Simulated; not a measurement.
# InP: GW calculation

The run: GW calculation of InP (F-43m, 2 atoms in the cell). Method and program: G0W0 on PBE, plane waves, PAW, no spin polarisation.

The structure was built on a prototype by a generator. The geometry comes from this level: r2SCAN. It belongs to a series of runs on one base structure; here: k mesh. Figures and captions count atoms from 1; the log counts them from 0 in places.

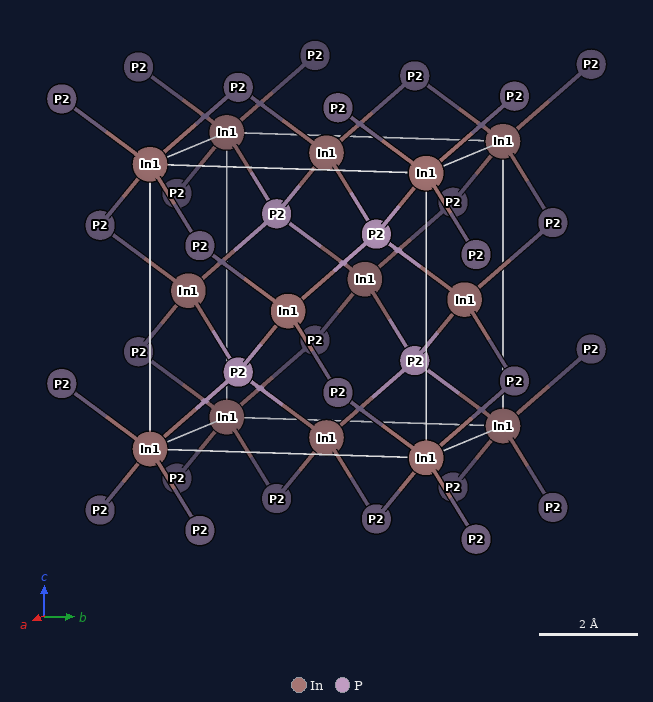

Figure 1. The structure as given in the input (ball-and-stick view of the cell 4 times as large as that of the calculation, set on its symmetry axes, seen slightly off an axis; neighbours outside the cell are drawn fainter; atoms are numbered from 1 in the order of the input). Near neighbours in the crystal (not all of them lie inside the picture): In has 4 P at 2.56 Å; P has 4 In at 2.56 Å.

Input file:
```yaml
crystal:
  lattice:
    - [0.0, 2.953787642, 2.953787642]
    - [2.953787642, 0.0, 2.953787642]
    - [2.953787642, 2.953787642, 0.0]
  atoms:
    - { symbol: In, position: [0.0, 0.0, 0.0] }
    - { symbol: P, position: [0.25, 0.25, 0.25] }
kpoints:
  mp_grid: { grid: [6, 6, 6] }
hamiltonian:
  xc: pbe
scf:
  occupations: { method: fixed }
gw:
  n_empty_bands: 83
  ecut_chi: 80
  qp_bands: [v2, c2]
  qp_kpoints: band_edges
  screening: { model: contour_deformation }
```

Run as:
```bash
dft run input.yaml --threads 2 --pin off --max-ram 3686MiB --backend cpu --events-out ev --progress --plain --runs-dir out
```

What the program printed:
```
Engine: dft, aarch64-unknown-linux-gnu
Pseudopotentials: kind: paw
Pseudopotential: In, paw, valence charge 13, recommended cutoff 420 eV (normal), In.paw
Pseudopotential: P, paw, valence charge 5, recommended cutoff 420 eV (normal), P.paw
Functional definition: PBE
  parameter kappa = 0.804
  parameter beta = 0.06672455060314922
  exchange = pbe_x(kappa = kappa, mu = beta*pi^2/3)
  correlation = pbe_c(beta = beta)
Crystal: 2 atoms, lattice volume = 51.543 Å³
Basis set: ecut = 420 eV, 965 PW (Γ)
Bands: 13, of which v1, the nominal top of the filled ones, is band 9 counted from 1 (8 counted from 0)
Symmetry: 24 space group operations
Space group: F-43m (ITA 216), of the structure as read, at distance tolerance 3.7e-5 Å
k-points: 16 of 216 (time reversal used)
Non-local potential: In, projectors of the file, l = 0: 2, l = 1: 2, l = 2: 2, l = 3: 2
Non-local potential: P, projectors of the file, l = 0: 2, l = 1: 2, l = 2: 2
PAW form: soft (Blöchl's): semilocal exchange-correlation on the pseudo side does not see the compensation charge
PAW one-centre angular grid: In, 590 points (default); XC on 64 Gauss nodes
PAW one-centre angular grid: P, 110 points (default); XC on 64 Gauss nodes
Initial density: superposition of atomic densities (neutral atoms: chi_scale 0, normalization atom), corrected by the library's trained network
Initial wavefunctions: pseudopotential atomic-orbital guess
Functional: x = pbe(κ = 0.804, μ = 0.2195149727645171), c = pbe(β = 0.06672455060314922)
SCF iter   1: F=—  HF=-6353.990986 eV  |F-HF|=—  |Δ(HF+E_count)|=         —  Δρ=1.76e-3  dr2=3.31e-3  ethr=1.77e-3  ⟨swp⟩=5.1  Hψ=1102  notcnv=0  defer=27
preconditioner: auto → none  [insulator: Δε(μ)=0.571 eV  Ē_g=14.652 eV  n_scr=14 (ndim 8)  ℏωp=21.9 eV  f_vac=0.023  ε∞_Penn≈3.2]
SCF iter   2: F=—  HF=-6353.989174 eV  |F-HF|=—  |Δ(HF+E_count)|=   1.81e-3  Δρ=1.14e-3  dr2=6.75e-4  ethr=1.84e-5  ⟨swp⟩=3.0  Hψ=548  notcnv=0  defer=29
SCF iter   3: F=—  HF=-6353.988984 eV  |F-HF|=—  |Δ(HF+E_count)|=   1.90e-4  Δρ=3.55e-4  dr2=6.41e-5  ethr=3.75e-6  ⟨swp⟩=2.0  Hψ=389  notcnv=0  defer=28
SCF iter   4: F=—  HF=-6353.989029 eV  |F-HF|=—  |Δ(HF+E_count)|=   4.53e-5  Δρ=1.41e-4  dr2=7.61e-6  ethr=3.56e-7  ⟨swp⟩=2.0  Hψ=379  notcnv=0  defer=28
SCF iter   5: F=—  HF=-6353.989028 eV  |F-HF|=—  |Δ(HF+E_count)|=   8.36e-7  Δρ=4.04e-5  dr2=1.12e-6  ethr=4.23e-8  ⟨swp⟩=2.0  Hψ=352  notcnv=0  defer=28
SCF iter   6: F=-6353.989029 eV  HF=-6353.989029 eV  |F-HF|=1.23e-8  |Δ(HF+E_count)|=   2.16e-7  Δρ=5.81e-6  dr2=2.98e-8  ethr=5.56e-10  ⟨swp⟩=5.9  Hψ=1166  notcnv=0
SCF 1 converged in 6 iterations: F = -6353.989029 eV  dr2 = 2.98e-8
  greatest PAW one-centre occupation: 0.981 electrons in one spin orbital (limit 2), on the In atom at site 0 (counted from 0), in its partial waves of l = 2
```

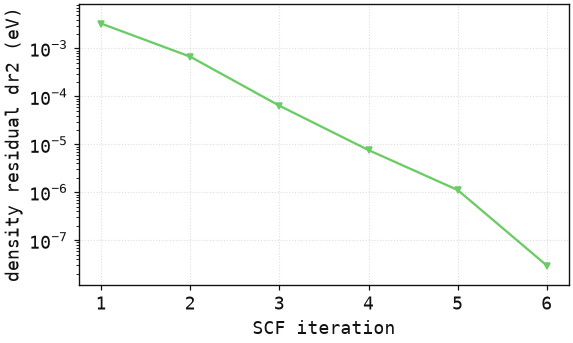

Figure 2. Convergence of the self-consistent field: density residual dr2 against the SCF iteration. The residual falls at every step.

```
NSCF: frozen V_eff on 16 k-points
G₀W₀ screening: q 1/16
G₀W₀ screening: q 2/16 (q-point 6)
G₀W₀ screening: q 3/16 (q-point 7)
G₀W₀ screening: q 4/16 (q-point 8)
G₀W₀ screening: q 5/16 (q-point 11)
G₀W₀ screening: q 6/16 (q-point 14)
G₀W₀ screening: q 7/16 (q-point 15)
G₀W₀ screening: q 8/16 (q-point 9)
G₀W₀ screening: q 9/16 (q-point 12)
G₀W₀ screening: q 10/16 (q-point 16)
G₀W₀ screening: q 11/16 (q-point 2)
G₀W₀ screening: q 12/16 (q-point 3)
G₀W₀ screening: q 13/16 (q-point 5)
G₀W₀ screening: q 14/16 (q-point 10)
G₀W₀ screening: q 15/16 (q-point 4)
G₀W₀ screening: q 16/16 (q-point 13)
G₀W₀ self-energy: k 1/9
G₀W₀ self-energy: k 2/9
G₀W₀ self-energy: k 3/9
G₀W₀ self-energy: k 4/9
G₀W₀ self-energy: k 5/9
G₀W₀ self-energy: k 6/9
G₀W₀ self-energy: k 7/9
G₀W₀ self-energy: k 8/9
G₀W₀ self-energy: k 9/9
NSCF: frozen V_eff on 1 k-points
NSCF: frozen V_eff on 1 k-points
SCF converged after 6 iterations
Free energy (F): -6353.989029 eV
Harris-Foulkes:  -6353.989029 eV  (|F-HF|=1.23e-8)
Internal energy: -6353.989029 eV  (E = F + TS)
E sigma→0 (E₀):  -6353.989029 eV
Fermi energy:    6.704753 eV
--- Per-component energies (eV) ---
  E_band       = -56.415987
  E_kinetic    = 313.073299
  E_local      = -1412.623247  (includes V_loc(G=0)·N_el)
  E_nonlocal   = 401.400243
  E_hartree    = 556.826645
  E_xc         = -276.362896
  E_vxc        = -159.553510  (∫ρ·V_xc dr)
  E_paw        = -4725.218871  (= ΣΔE_a)
  E_vpaw       = -312.368322  (= ΣTr[D̂ρ^β])
  E_aug_tail   = 0.000029  (compensation charges beyond the density's cutoff)
  E_ewald      = -1211.084230
  E_smearing   = -0.000000  (= −TS)
  E_closure    = -0.000000  (closes the sum)
  Σ components = -6353.989029   (vs F -6353.989029, Δ=0.00e0)
--- Band table (eV; the first three rows and the last of 16) ---
  k-point 0: bands = ["-7.4439", "-7.4439", "-7.4439", "-7.3036", "-7.3036", "-4.6528", "6.7048", "6.7048", "6.7048", "7.2883", "10.7895", "10.7895", "10.7895"]
  k-point 1: bands = ["-7.4726", "-7.4324", "-7.4324", "-7.3031", "-7.3031", "-4.3514", "4.5342", "6.4121", "6.4121", "8.4217", "11.1599", "11.2160", "11.2160"]
  k-point 2: bands = ["-7.5263", "-7.4142", "-7.4142", "-7.2972", "-7.2972", "-3.5762", "2.2196", "5.9559", "5.9559", "8.2996", "11.5567", "11.5567", "12.8968"]
  k-point 15: bands = ["-7.5919", "-7.3773", "-7.3547", "-7.3293", "-7.2834", "-2.3247", "1.1601", "3.9917", "4.0214", "9.9928", "10.2789", "13.4228", "13.7246"]
--- G₀W₀: contour deformation, 7 samples at zero and on the imaginary axis and 2 off it, 216 q-points, 83 empty bands' worth ---
  eigenvalues of the whole cell's RPA ε∞ on this k-mesh (on a slab, of 1 + 4πα/V) = 26.6110, 26.6110, 26.6110; static W/v taken at q = 0 is 0.037578
  bands read: the sum over 92 bands ends inside a degenerate multiplet in 3 slots, whose members it reads at an even weight; the widest, k=0: bands 91 to 93 (counted from 1) at 2/3 each
  gw.qp_kpoints: band_edges: 9 of 16 stored k-points solved, in 1 pass; an edge of the gap read off the rows below is read off those points alone
    valence top: of the k-points left out ik 7 came nearest to being solved in a further pass, in band 9 (counted from 1, as in the quasiparticle table): it holds the edge there only if its correction is more favourable than any solved in that band by at least 0.977 eV; those differ by 0.153 eV
    conduction bottom: of the k-points left out ik 10 came nearest to being solved in a further pass, in band 10 (counted from 1, as in the quasiparticle table): it holds the edge there only if its correction is more favourable than any solved in that band by at least 1.401 eV; those differ by 0.345 eV
    ik  band        ε_KS         Σx   Σc(E_QP)       V_xc       Z   E_QP_lin       E_QP  E_QP is
     0     8      6.7048   -16.5286     1.3498   -14.9445  0.7294     6.4670     6.4705  root
     0     9      6.7048   -16.5286     1.3498   -14.9445  0.7294     6.4670     6.4705  root
     0    10      7.2883   -10.4066    -3.4141   -14.0718  0.7525     7.5435     7.5394  root
     0    11     10.7895    -7.0492    -4.1868   -11.4786  0.7403    11.0362    11.0321  root
     1     8      6.4121   -16.2806     1.4424   -14.5793  0.7282     6.1488     6.1533  root
     1     9      6.4121   -16.2806     1.4424   -14.5793  0.7282     6.1488     6.1533  root
     1    10      8.4217    -9.6795    -3.5579   -13.4823  0.7466     8.6705     8.6666  root
     1    11     11.1599    -7.5241    -4.2739   -12.0135  0.7303    11.3787    11.3754  root
     2     8      5.9559   -16.0634     1.6368   -14.1315  0.7250     5.6544     5.6608  root
     2     9      5.9559   -16.0634     1.6368   -14.1315  0.7250     5.6544     5.6608  root
     2    10      8.2996    -8.9203    -3.6744   -12.8233  0.7521     8.5316     8.5282  root
     2    11     11.5567    -6.8418    -4.4331   -11.5050  0.7291    11.7903    11.7867  root
     3     8      5.7669   -15.9998     1.7219   -13.9693  0.7233     5.4511     5.4582  root
     3     9      5.7669   -15.9998     1.7219   -13.9693  0.7233     5.4511     5.4582  root
     3    10      8.1474    -8.9499    -3.6381   -12.8070  0.7534     8.3693     8.3663  root
     3    11     11.5053    -6.6558    -4.3917   -11.2516  0.7304    11.7122    11.7095  root
     4     8      5.9217   -15.8844     1.5979   -13.9875  0.7251     5.6161     5.6227  root
     4     9      5.9217   -15.8844     1.5979   -13.9875  0.7251     5.6161     5.6227  root
     4    10      9.2558   -10.2612    -3.7503   -14.3163  0.7348     9.5674     9.5606  root
     4    11      9.8426    -6.6468    -3.8992   -10.6702  0.7526     9.9677     9.9668  root
     6     8      4.6026   -15.3601     2.0054   -12.9930  0.7110     4.2291     4.2409  root
     6     9      5.3641   -15.7437     1.8641   -13.5416  0.7195     5.0167     5.0260  root
     6    10      9.2456    -8.7017    -3.8519   -12.7904  0.7446     9.4861     9.4823  root
     6    11     11.0776    -6.7586    -4.3392   -11.2717  0.7305    11.2535    11.2515  root
     8     8      5.0670   -15.2385     1.8400   -13.0450  0.7172     4.7027     4.7135  root
     8     9      6.2778   -16.2631     1.5084   -14.4859  0.7272     6.0040     6.0090  root
     8    10      9.3066    -9.4381    -3.9624   -13.7198  0.7382     9.6339     9.6260  root
     8    11     11.1415    -7.4159    -4.1696   -11.7525  0.7336    11.3103    11.3085  root
     9     8      4.8721   -15.5041     2.0633   -13.0725  0.7128     4.4918     4.5038  root
     9     9      4.8721   -15.5041     2.0633   -13.0725  0.7128     4.4918     4.5038  root
     9    10      8.7849    -6.8202    -3.6515   -10.5321  0.7587     8.8454     8.8452  root
     9    11      9.5338    -7.7720    -3.9823   -11.9321  0.7435     9.7136     9.7116  root
    12     8      4.4624   -15.3843     2.2474   -12.7492  0.7068     4.0606     4.0749  root
    12     9      4.4624   -15.3843     2.2474   -12.7492  0.7068     4.0606     4.0749  root
    12    10      8.5064    -6.4418    -3.5656    -9.9816  0.7615     8.4806     8.4806  root
    12    11      8.9720    -7.8417    -3.8031   -11.8095  0.7505     9.1383     9.1367  root
```

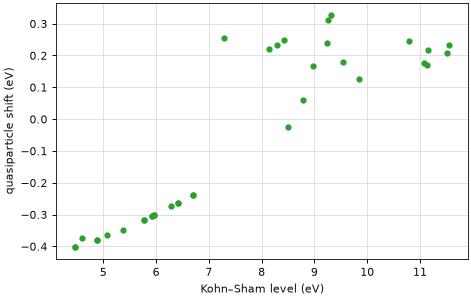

Figure 3. Quasiparticle corrections (linearised) against the Kohn–Sham levels, for the bands and k-points computed. On this mesh the gap goes from 0.58 to 1.07 eV.

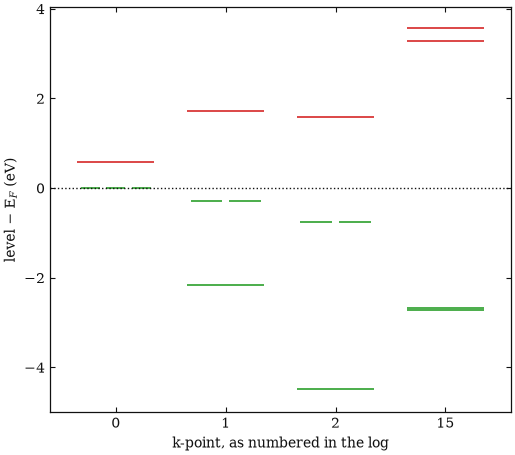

Figure 4. Kohn–Sham levels near the Fermi level (dotted) at the few k-points that the log prints; levels within 0.02 eV of each other stand side by side. Among these points the highest filled and lowest empty levels are 0.58 eV apart, which is the gap on the mesh.

Summary:

```csv
quantity,value
outcome,converged
space group (tolerance 0.01 Å),F-43m (216)
electrons treated,18
free energy,−6353.9890 eV
Fermi energy,6.705 eV
gap on the k-point mesh,0.58 eV
quasiparticle gap on the mesh,1.07 eV
hardware,"2 threads of Arm Neoverse V1, 24 GiB of memory available, shared host"
wall time,30 s (CPU time 57 s)
peak memory,0.34 GiB
```

Remarks:

The GW levels are not extrapolated in basis or mesh.
